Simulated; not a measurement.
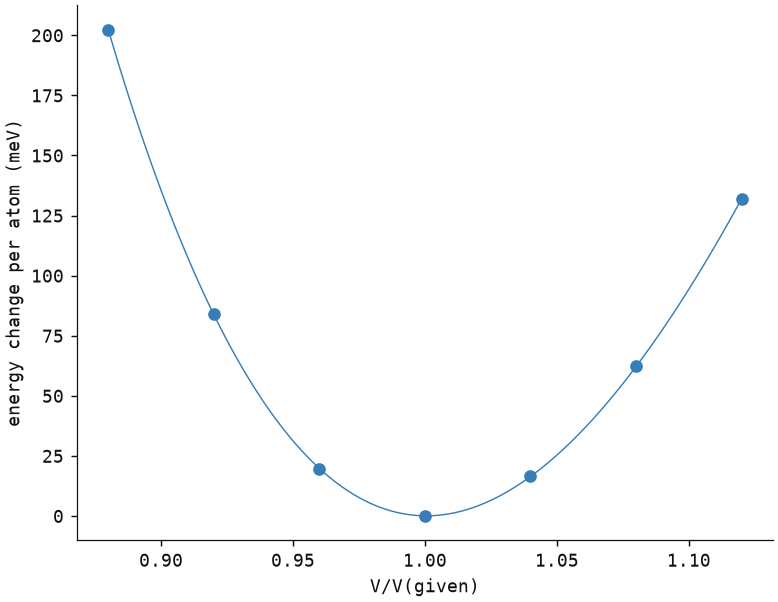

The plot gives the computed energy change per atom against V/V(given).

Calculation: plane-wave DFT, scalar-relativistic PAW made under PBE with cores redone for the functional, no dispersion; the given relaxed cell is scaled uniformly, energy at zero smearing counts from the unscaled cell, pressure at the given Fermi-Dirac smearing is positive in compression. Level: BLYP, no spin polarisation.

For which of these solids was it computed?
A. Ag, P6_3/mmc (No. 194), 19.3 Å³/atom
B. Re, P6_3/mmc (No. 194), 15.5 Å³/atom
C. Mo, Fm-3m (No. 225), 16.7 Å³/atom

Answer. C, Mo: energy change per atom from 0 meV to 202 meV, V0 16.68 Å³/atom, B0 215 GPa. The others give: Ag, energy change per atom from 0.00 meV to 81.15 meV, V0 19.32 Å³/atom, B0 68.7 GPa; Re, energy change per atom from 0 meV to 283 meV, V0 15.52 Å³/atom, B0 323 GPa.

Run times: 21 timed runs behind this (BLYP equation of state) needed 0.61 to 8 s of wall time each (median 4.3 s), on 2 threads of Arm Neoverse V1 or Arm Neoverse V2. The hosts were shared with other jobs. The program was a development build.
